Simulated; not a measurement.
# SnS: geometry relaxation

The run: geometry relaxation of SnS (Fm-3m, 2 atoms in the cell). Method and program: DFT, PBE, plane-wave PAW, default files, scalar-relativistic, no spin polarisation.

Its volume is 1.04 times that of the source entry. It belongs to a series of runs on one base structure; here: volume scaled by 1.04, ions relaxed. Figures and captions count atoms from 1; the log counts them from 0 in places.

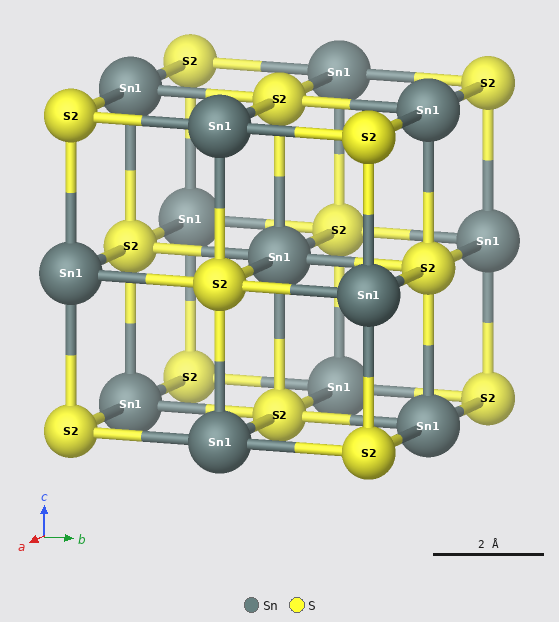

**Figure 1.** The input geometry (ball-and-stick view of the cell 4 times as large as that of the calculation, set on its symmetry axes, seen slightly off an axis; atoms are numbered from 1 in the order of the input).

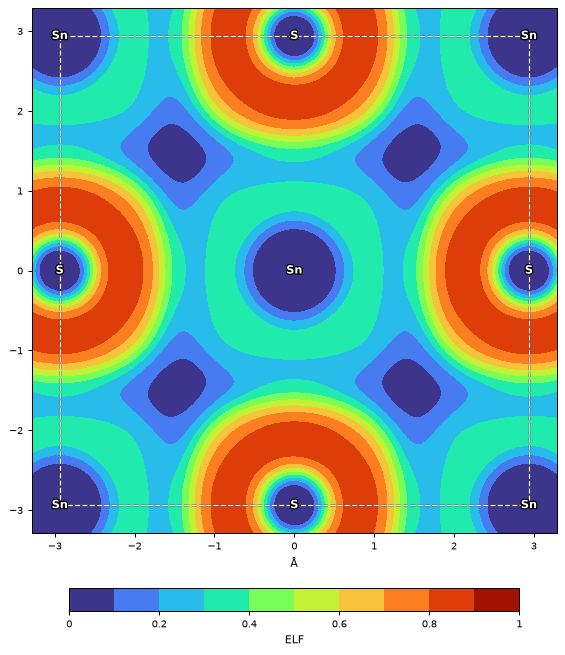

**Figure 2.** ELF on the (001) plane of the conventional cell. Sn–S (2.94 Å): the ELF peaks at about 0.85 in the valence shell of S, 0.8 Å from its nucleus, and drops to about 0.30 between the two atoms. The fields are those of the smooth PAW valence density.

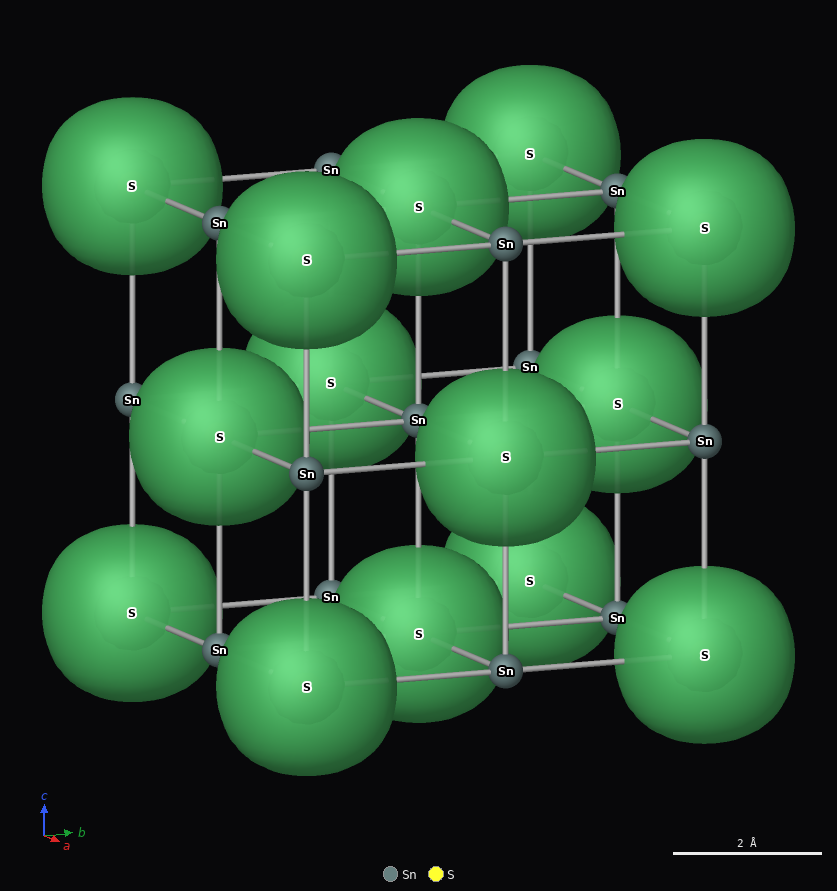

**Figure 3.** Isosurface of the ELF at 0.65 (green), seen slightly off an axis. Core shells and regions of very low density are left out. Sticks mark near contacts. The outline is the cell set on symmetry axes. Values along the shortest contacts: Sn–S (2.94 Å): the ELF peaks at about 0.85 in the valence shell of S, 0.8 Å from its nucleus, and drops to about 0.30 between the two atoms.

These pictures come from the run below.

Input file
```yaml
crystal:
  lattice:
    - [0.0, 2.9381622711, 2.9381622711]
    - [2.9381622711, 0.0, 2.9381622711]
    - [2.9381622711, 2.9381622711, 0.0]
  atoms:
    - { symbol: Sn, position: [0.5, 0.5, 0.5] }
    - { symbol: S, position: [0.0, 0.0, 0.0] }
kpoints:
  mp_grid: { grid: [13, 13, 13] }
scf:
  occupations: { method: fermi_dirac, width: 0.02 }
hamiltonian:
  xc: pbe
  pseudopotentials: { kind: paw }
output:
  forces: true
  stress: true
  populations: true
  efg:
    quadrupole_moments_barn: { Sn: -0.132, S: -0.0694 }
    contact_densities: true
  write_density: true
  write_potential: true
  elf: true
  volumetric_format: npy
relax:
  f_tol: 0.02
  max_steps: 60
```

Run as:
```bash
dft run input.yaml --threads 1 --pin off --max-ram 3072MiB --backend cpu --events-out ev --progress --plain --runs-dir out
```

Log
```
Warning: output.stress: scf.convergence.dr2_threshold = 1e-7 eV (the SCF's general default) is looser than the 2e-10 eV advised for a printed stress (1e-10 eV for each atom of the cell: 2). What an SCF threshold leaves in a stress goes as its square root, and in the free energy as the threshold itself, and one threshold admits the most on a small cell: of the crystals measured, under no hybrid functional and no lock of the moments, on runs that ended without the residual-converged pass, on stresses that held no estimate of that error, the worst erred by over 100 MPa in a component at 1e-7 eV an atom and by under 5 at 1e-10. Every solve of this run answers to scf.convergence.dr2_threshold, and the tensor of one is reported: a single SCF on the reported geometry and on this run's grids (its basis.xc_grid and basis.ecutrho_ratio typed), with scf.convergence.dr2_threshold at 2e-10 eV or tighter, prints it and tightens no other solve. Else set scf.convergence.dr2_threshold to 2e-10 eV or tighter. The threshold is an SCF's pass mark: one that does not reach it within its budget of iterations ends unconverged, or closes short of it on a stop that the run arms, and scf.convergence.dr2_threshold's page says what that costs each kind of run
Sn: output.efg is read without spin–orbit coupling, which moves field gradients at and beside such atoms by some per cent and up to a factor of two; PAW files take it under magnetization.noncollinear and magnetization.spin_orbit
Engine: dft, x86_64-unknown-linux-gnu
Pseudopotentials: kind: paw
Pseudopotential: Sn, paw, valence charge 14, recommended cutoff 420 eV (normal), Sn.paw
Pseudopotential: S, paw, valence charge 6, recommended cutoff 420 eV (normal), S.paw
Functional definition: PBE
  parameter kappa = 0.804
  parameter beta = 0.06672455060314922
  exchange = pbe_x(kappa = kappa, mu = beta*pi^2/3)
  correlation = pbe_c(beta = beta)
Crystal: 2 atoms, lattice volume = 50.729 Å³
Basis set: ecut = 420 eV, 965 PW (Γ), exchange–correlation on 60×60×60 points (8 copies of the dense FFT grid, shifted against one another)
Bands: 14, of which v1, the nominal top of the filled ones, is band 10 counted from 1 (9 counted from 0)
Symmetry: 48 space group operations
Space group: Fm-3m (ITA 225), of the structure as read, at distance tolerance 3.7e-5 Å
k-points: 84 of 2197
Non-local potential: Sn, projectors of the file, l = 0: 2, l = 1: 2, l = 2: 2, l = 3: 2
Non-local potential: S, projectors of the file, l = 0: 2, l = 1: 2, l = 2: 2
PAW form: soft (Blöchl's): semilocal exchange-correlation on the pseudo side does not see the compensation charge
PAW one-centre angular grid: Sn, 590 points (default); XC on 64 Gauss nodes
PAW one-centre angular grid: S, 110 points (default); XC on 64 Gauss nodes
Initial density: superposition of atomic densities (neutral atoms: chi_scale 0, normalization atom), corrected by the library's trained network
Initial wavefunctions: pseudopotential atomic-orbital guess
Functional: x = pbe(κ = 0.804, μ = 0.2195149727645171), c = pbe(β = 0.06672455060314922)
SCF iter   1: F=—  HF=-6927.096366 eV  |F-HF|=—  |Δ(HF+E_count)|=         —  Δρ=8.31e-4  dr2=5.00e-4  ethr=1.77e-3  ⟨swp⟩=6.2  Hψ=7027  notcnv=0
preconditioner: auto → none  [insulator: Δε(μ)=0.427 eV  Ē_g=17.456 eV  σ=0.020 eV  W_gap=1.00  n_scr=14 (ndim 8)  ℏωp=23.3 eV  f_vac=0.000  D(μ)=0.00/eV (n_scr^D=0)  ε∞_Penn≈2.8]
SCF iter   2: F=—  HF=-6927.095017 eV  |F-HF|=—  |Δ(HF+E_count)|=   1.35e-3  Δρ=5.30e-4  dr2=1.68e-4  ethr=2.50e-6  ⟨swp⟩=2.5  Hψ=2883  notcnv=0
SCF iter   3: F=—  HF=-6927.095012 eV  |F-HF|=—  |Δ(HF+E_count)|=   4.85e-6  Δρ=1.75e-4  dr2=1.86e-5  ethr=8.42e-7  ⟨swp⟩=2.0  Hψ=1995  notcnv=0
SCF iter   4: F=—  HF=-6927.095022 eV  |F-HF|=—  |Δ(HF+E_count)|=   9.74e-6  Δρ=6.04e-5  dr2=1.59e-6  ethr=9.30e-8  ⟨swp⟩=2.0  Hψ=1508  notcnv=0
iter 5 did not close the SCF: its close was put off for the readings that it lacked (scf_convergence_deferred on its scf_iter line)
SCF iter   5: F=-6927.095021 eV  HF=-6927.095021 eV  |F-HF|=2.78e-8  |Δ(HF+E_count)|=   9.06e-7  Δρ=8.47e-6  dr2=3.39e-8  ethr=7.95e-9  ⟨swp⟩=2.0  Hψ=1958  notcnv=0
SCF iter   6: F=-6927.095021 eV  HF=-6927.095021 eV  |F-HF|=1.00e-11  |Δ(HF+E_count)|=   6.00e-9  Δρ=4.09e-7  dr2=8.68e-11  ethr=1.70e-10  ⟨swp⟩=6.0  Hψ=6659  notcnv=0
SCF 1 converged in 6 iterations: F = -6927.095021 eV  dr2 = 8.68e-11
  greatest PAW one-centre occupation: 0.992 electrons in one spin orbital (limit 2), on the Sn atom at site 0 (counted from 0), in its partial waves of l = 2
relax step   1: F+E_penalty+E_count = -6927.09502073 eV  Δ(F+E_penalty+E_count) = +0.000e0 eV  max|allowed force component| = 1.320e-29 eV/Å  Δτ_max = 0.0000 Å  (6 SCF iters, accepted)
NSCF: frozen V_eff on 84 k-points
the band table was solved once a step of the walk had ended and its energy, with any forces and stress, was formed, with the checks that follow a solve (6903 applications of the Hamiltonian). They found nothing against the state; the energy, forces and stress were not computed again (output.eigenvalues in the input reference)
SCF converged after 6 iterations
Free energy (F): -6927.095021 eV
Harris-Foulkes:  -6927.095021 eV  (|F-HF|=1.00e-11)
Internal energy: -6927.095021 eV  (E = F + TS)
E sigma→0 (E₀):  -6927.095021 eV
Entropy (-TS):   -0.000000 eV (-0.000 meV/atom)
Fermi energy:    8.294469 eV
--- Per-component energies (eV) ---
  E_band       = -110.315170
  E_kinetic    = 290.128905
  E_local      = -1086.269321  (includes V_loc(G=0)·N_el)
  E_nonlocal   = -4.499540
  E_hartree    = 613.501920
  E_xc         = -480.161957
  E_vxc        = -183.565142  (∫ρ·V_xc dr)
  E_paw        = -4732.229040  (= ΣΔE_a)
  E_vpaw       = -353.114196  (= ΣTr[D̂ρ^β])
  E_aug_tail   = 0.000001  (compensation charges beyond the density's cutoff)
  E_ewald      = -1527.565988
  E_smearing   = -0.000000  (= −TS)
  E_closure    = -0.000000  (closes the sum)
  Σ components = -6927.095021   (vs F -6927.095021, Δ=0.00e0)
--- Forces (eV/Å), atoms counted from 1 ---
  atom   1  Sn     0.00000000    -0.00000000    -0.00000000
  atom   2  S     -0.00000000     0.00000000    -0.00000000
  max |Σ_I F_I| component: 2.62e-29 eV/Å
--- Stress (GPa, compression-positive) ---
       -0.699301       0.000000      -0.000000
       -0.000000      -0.699301       0.000000
       -0.000000       0.000000      -0.699301
  P = ⅓ Tr σ = -0.6993 GPa (-6.993 kbar)
--- PAW observables at the nuclei: V_zz in 10²¹ V/m², potentials from the cell's mean, atoms counted from 1 ---
  atom   1  Sn V_zz =    +0.000000   η = 0.0000   by run symmetry: forbidden   C_q = -0.0000 MHz
            electrostatic potential = -8170.640614 V   contact ρ = 1236496.702045 e/Å³
  atom   2  S  V_zz =    +0.000000   η = 0.0000   by run symmetry: forbidden   C_q = -0.0000 MHz
            electrostatic potential = -1634.661640 V   contact ρ = 19771.642054 e/Å³
--- Band table (eV; the first three rows and the last of 84) ---
  k-point 0: bands = ["-13.5320", "-13.5320", "-13.5320", "-13.5220", "-13.5220", "-5.5957", "3.1767", "5.6654", "5.6654", "5.6654", "12.7777", "12.7777", "12.7777", "14.1272"]
  k-point 1: bands = ["-13.5318", "-13.5314", "-13.5314", "-13.5222", "-13.5222", "-5.5505", "2.9105", "5.6720", "5.6720", "5.8909", "12.3070", "12.4126", "12.4126", "14.2092"]
  k-point 2: bands = ["-13.5313", "-13.5302", "-13.5302", "-13.5222", "-13.5222", "-5.4195", "2.3093", "5.6928", "5.6928", "6.3724", "11.4334", "11.6915", "11.6915", "14.2852"]
  k-point 83: bands = ["-13.5432", "-13.5271", "-13.5236", "-13.5195", "-13.5100", "-4.2538", "1.2288", "3.3535", "3.4397", "7.0080", "9.8780", "12.3690", "12.5497", "15.3204"]
--- Relaxed structure (1 steps of the walk, 1 accepted, 0 SCFs on fresh bases) ---
  F+E_penalty+E_count = -6927.09502073 eV   max|allowed force component| = 1.320e-29 eV/Å
  atoms:
    - { symbol: Sn, position: [0.5, 0.5, 0.5] }
    - { symbol: S, position: [0.0, 0.0, 0.0] }
--- Löwdin populations: 2 sites ---
  site symbol       q [e]
     0     Sn     13.5331
     1      S      6.4063
  spilling = 0.003032 (of n_electrons = 20.000000)
```

File populations.tsv
```
# site	symbol	l	j	q
# orbitals = lowdin
# n_electrons = 20.000000
# spilling = 0.003032
0	Sn	0_5S	-	1.901937
0	Sn	1_5P	-	1.632318
0	Sn	2_4D	-	9.998851
1	S	0_3S	-	1.800277
1	S	1_3P	-	4.605976
```

File rho_z.tsv
```
# z_ang	rho[e/angstrom^3]
# format = dft-planar-average/11
# lattice	0.000000000	2.938162271	2.938162271
# lattice	2.938162271	0.000000000	2.938162271
# lattice	2.938162271	2.938162271	0.000000000
# sites	2
# site	50	2.938162271	2.938162271	2.938162271
# site	16	0.000000000	0.000000000	0.000000000
0.000000	2.772094e-1
0.138506	2.784557e-1
0.277013	2.803723e-1
0.415519	2.789527e-1
0.554025	2.712387e-1
0.692531	2.579365e-1
0.831038	2.438683e-1
0.969544	2.367097e-1
1.108050	2.455518e-1
1.246557	2.799081e-1
1.385063	3.481880e-1
1.523569	4.539352e-1
1.662076	5.894390e-1
1.800582	7.305016e-1
1.939088	8.396188e-1
2.077594	8.809642e-1
2.216101	8.396188e-1
2.354607	7.305016e-1
2.493113	5.894390e-1
2.631620	4.539352e-1
2.770126	3.481880e-1
2.908632	2.799081e-1
3.047139	2.455518e-1
3.185645	2.367097e-1
3.324151	2.438683e-1
3.462657	2.579365e-1
3.601164	2.712387e-1
3.739670	2.789527e-1
3.878176	2.803723e-1
4.016683	2.784557e-1
```

File v_z.tsv
```
# z_ang	v_es[eV]	v_tot[eV]
# format = dft-planar-average/11
# xc	pbe
# density_cutoff_ev	1680
# datasets	Sn=:simpson_from_first_knot:soft	S=:simpson_from_first_knot:soft
# lattice	0.000000000	2.938162271	2.938162271
# lattice	2.938162271	0.000000000	2.938162271
# lattice	2.938162271	2.938162271	0.000000000
# sites	2
# site	50	2.938162271	2.938162271	2.938162271
# site	16	0.000000000	0.000000000	0.000000000
0.000000	4.465181e0	-5.439325e0
0.138506	4.497407e0	-5.362777e0
0.277013	4.610747e0	-5.126278e0
0.415519	4.856935e0	-4.708468e0
0.554025	5.284726e0	-4.118038e0
0.692531	5.831589e0	-3.461332e0
0.831038	6.246215e0	-2.972905e0
0.969544	6.308817e0	-2.862242e0
1.108050	6.060849e0	-3.137346e0
1.246557	5.763778e0	-3.582681e0
1.385063	5.681566e0	-3.932274e0
1.523569	5.899849e0	-4.062858e0
1.662076	6.352373e0	-3.982158e0
1.800582	6.880132e0	-3.784448e0
1.939088	7.296533e0	-3.595635e0
2.077594	7.453845e0	-3.519320e0
2.216101	7.296533e0	-3.595635e0
2.354607	6.880132e0	-3.784448e0
2.493113	6.352373e0	-3.982158e0
2.631620	5.899849e0	-4.062858e0
2.770126	5.681566e0	-3.932274e0
2.908632	5.763778e0	-3.582681e0
3.047139	6.060849e0	-3.137346e0
3.185645	6.308817e0	-2.862242e0
3.324151	6.246215e0	-2.972905e0
3.462657	5.831589e0	-3.461332e0
3.601164	5.284726e0	-4.118038e0
3.739670	4.856935e0	-4.708468e0
3.878176	4.610747e0	-5.126278e0
4.016683	4.497407e0	-5.362777e0
```

Results in brief

```json
{"quantity": "outcome", "value": "converged"}
{"quantity": "space group (tolerance 0.01 Å)", "value": "Fm-3m (225)"}
{"quantity": "electrons treated", "value": "20"}
{"quantity": "free energy", "value": "−6927.0950 eV"}
{"quantity": "Fermi energy", "value": "8.294 eV"}
{"quantity": "pressure", "value": "−0.70 GPa"}
{"quantity": "final volume", "value": "50.73 Å³"}
{"quantity": "field gradient V_zz (10²¹ V/m²)", "value": "zero at all sites"}
{"quantity": "largest force (length of the vector)", "value": "under 0.001 eV/Å"}
{"quantity": "hardware", "value": "1 thread of Intel Xeon (Sapphire Rapids), 64 GiB of memory available, shared host"}
{"quantity": "wall time", "value": "5.5 s"}
{"quantity": "peak memory", "value": "0.48 GiB"}
```

Notes

The input already met the tolerances, so nothing moved. Warnings of the run: the field gradients leave out spin–orbit coupling; the SCF threshold is looser than advised for the printed stress.

Remarks

Warnings of the run: the field gradients leave out spin–orbit coupling; the SCF threshold is looser than advised for the printed stress.
